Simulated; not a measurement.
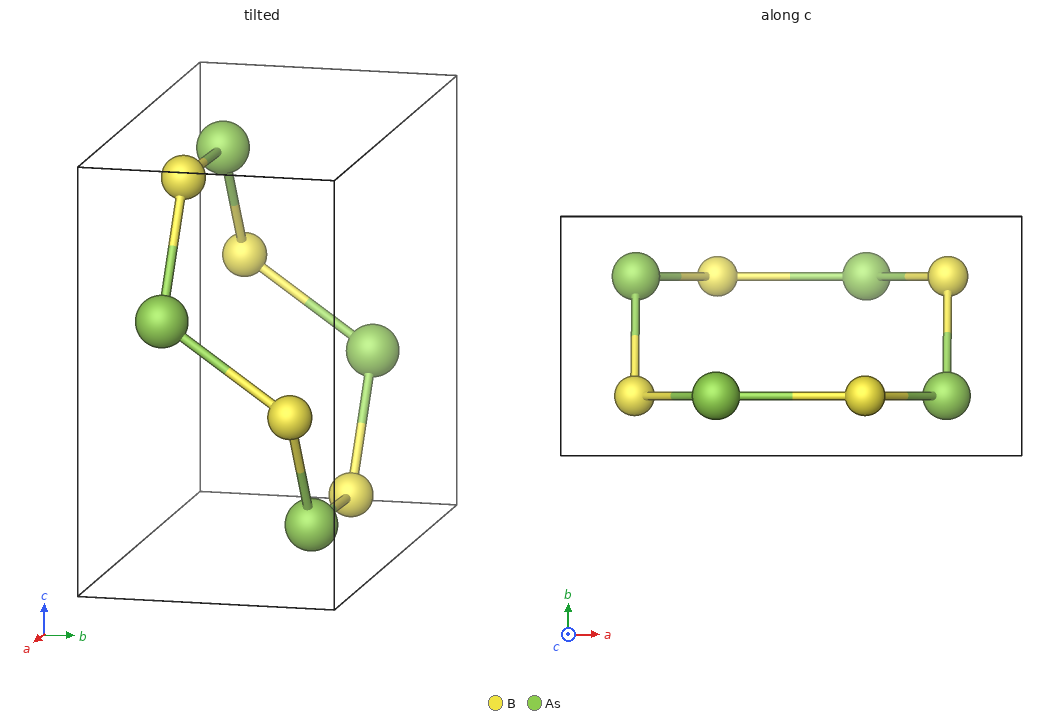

Shown here is a ball-and-stick view of the crystal, taken slightly off an axis and along the c axis. Lines trace the edges of the conventional unit cell. Cell: a = 6.63 Å, b = 3.44 Å, c = 5.71 Å, α = 90.00°, β = 90.00°, γ = 90.00°.

Its origin is a structure type filled with these elements by a generator (whether the compound takes this form wasn't checked). Earlier steps of the study may have refined or changed the cell and positions. It was run through an electronic-structure code as a DFT input.

What can be read from this drawing?

The formula is BAs. Space group Pnma (No. 62), lattice primitive orthorhombic. In the cell are 4 B, 4 As, which makes 4 formula units. The coordination shell of B holds four As in a distorted tetrahedral arrangement at about 2.0 to 2.1 Å. Each As atom has four B at about 2.0 to 2.1 Å around it. The bonds build a three-dimensional framework.

Level of theory and settings: DFT PBE, scalar-relativistic, plane waves, PAW, a basis cut at 420 eV, k-points on a 6×10×6 grid, Gaussian smearing of 0.02 eV, no spin polarisation.

What is the electronic character?

A semiconductor at this level, with a gap of 0.44 eV, indirect.

Predict the Bader charges.

B +0.12 e; As -0.12 e.

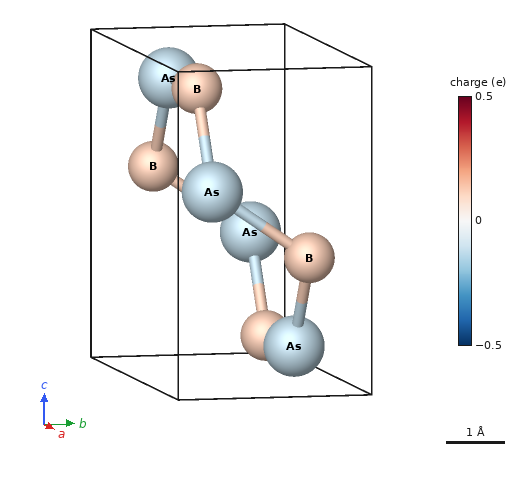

The atoms coloured by those charges. The run's cell of 8 atoms is drawn.

Are forces and stress small enough to call this relaxed?

Yes. All forces vanish to within 0.01 eV/Å. The pressure is 0.0 GPa, close to zero.

The PBE single point behind this (8 atoms in its input) needed 7.4 min of wall time on one thread of Intel Xeon at 2.5 GHz (Skylake/Cascade Lake), with a peak memory of 1.1 GiB. Launch command: `dft run input.yaml --threads 1 --pin off --max-ram 2560MiB --backend cpu --events-out ev --progress --plain --runs-dir out`. The host was shared with other jobs. The program was a development build.
